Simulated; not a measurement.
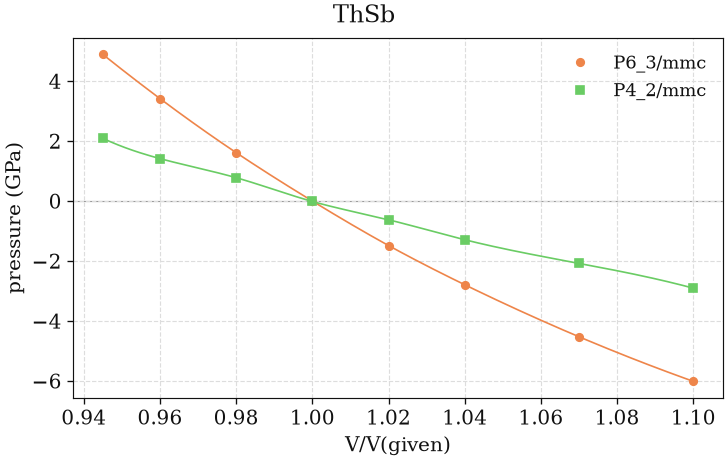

Figure. Pressure against V/V(given), with one curve for each structure, for ThSb.

Settings that differ: P6_3/mmc: k mesh 10×10×6; P4_2/mmc: k mesh 8×8×4; V(given) differs: P6_3/mmc 32.17 Å³/atom, P4_2/mmc 41.90 Å³/atom.

The fitted equilibrium volumes, smallest first, are P6_3/mmc 32.16, P4_2/mmc 41.91 Å³/atom. The fitted bulk moduli, smallest first, are P4_2/mmc 33.1, P6_3/mmc 77.1 GPa. For P6_3/mmc, the pressure falls from 4.9 GPa at V/V(given) 0.945 to −6.0 GPa at 1.100, and changes sign near 1.000. For P4_2/mmc, the pressure falls from 2.092 GPa at V/V(given) 0.945 to −2.905 GPa at 1.100, and changes sign near 1.000.

Method: plane-wave density functional theory, PAW datasets, Gaussian smearing 0.05 eV: equation of state, the given cell scaled in volume with shape and atoms relaxed at each volume (as far as symmetry leaves them free); third-order Birch-Murnaghan fit. Level: PBE, no spin polarisation.

- PAW set: soft_2
- wave cutoff: 420 eV
- symmetry use: detected

Note: a displaced or strained cell of this compound lies below its relaxed cell (P4_2/mmc).

Wall-clock times with 4 atoms in the input, where recorded: PBE fixed-volume relaxation (14 runs), 26 to 50 s each; PBE single point (2 runs), 62 to 72 s each. They ran on 2 threads (processor not recorded). This isn't a like-for-like benchmark. The program was a development build.
